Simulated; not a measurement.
System: YN (wurtzite type before relaxing), space group P6_3mc, 4 atoms in the cell, relaxed with r2SCAN; unstrained, a = 4.019 Å, c = 4.904 Å (hexagonal axes). The cell is sheared in the xy plane (engineering strain), and the atoms are relaxed again with r2SCAN. Points keep the names of the unstrained cell; those that the strain makes unlike carry their reduced coordinates. Method: PBE, built-in PAW set, no spin polarisation, no spin-orbit coupling, 12×12×6 k mesh, 420 eV cutoff, Fermi-Dirac smearing of 0.02 eV.

At 0 % the lowest conduction levels at the points plotted lie 1.91 eV (Γ), 2.01 eV (M (½ 0 0)), 2.01 eV (M (0 ½ 0)) and 2.01 eV (M (½ ½ 0)) above the valence top at Γ.

Q: How does each level move from −4.03 % to 0 %?

A: Γ stays within 0.01 eV, M (½ 0 0) rises by 0.15 eV, M (0 ½ 0) stays within 0.01 eV and M (½ ½ 0) falls by 0.16 eV. Unstrained, the M points are equivalent. At −4.03 % the lowest conduction level is 1.86 eV at M (½ 0 0), 2.02 eV at M (0 ½ 0) and 2.17 eV at M (½ ½ 0) above the valence top, a splitting of 0.31 eV, or 77 meV for each 1 % of strain on average.

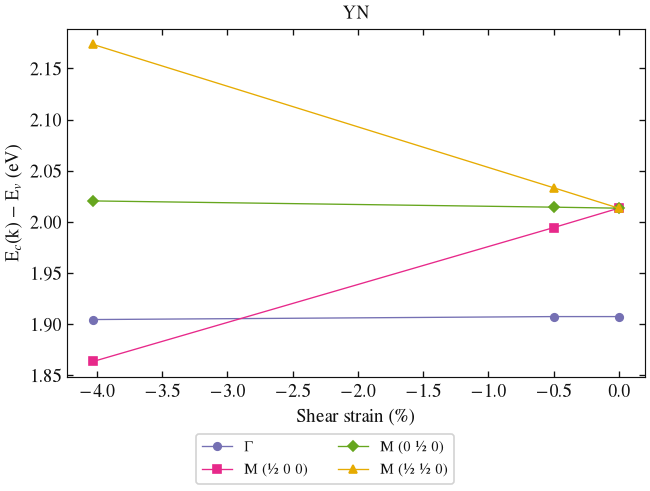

Lowest conduction level at each named k point, counted from the valence-band top at Γ.

| strain | Γ (eV) | M (½ 0 0) (eV) | M (0 ½ 0) (eV) | M (½ ½ 0) (eV) |
| --- | --- | --- | --- | --- |
| −4.03 % | 1.90 | 1.86 | 2.02 | 2.17 |
| −0.5 % | 1.91 | 1.99 | 2.01 | 2.03 |
| 0 % | 1.91 | 2.01 | 2.01 | 2.01 |

The smallest gap over all k points computed is 0.73, 0.73 and 0.73 eV in turn; it lies up to 1.18 eV under the lowest value plotted. LDA, GGA and most meta-GGA functionals understate gaps. The usual form of YN is rocksalt.

Cost: 3 timed runs behind this (PBE single point; inputs of 4 atoms) took 5.6 to 14 s of wall time each, on 2 to 4 threads (processor not recorded). Launch command of the longest: `dft run input.yaml --threads 2 --pin off --max-ram 2211MiB --backend cpu --events-out ev --progress --plain --runs-dir out`. The program was a development build.
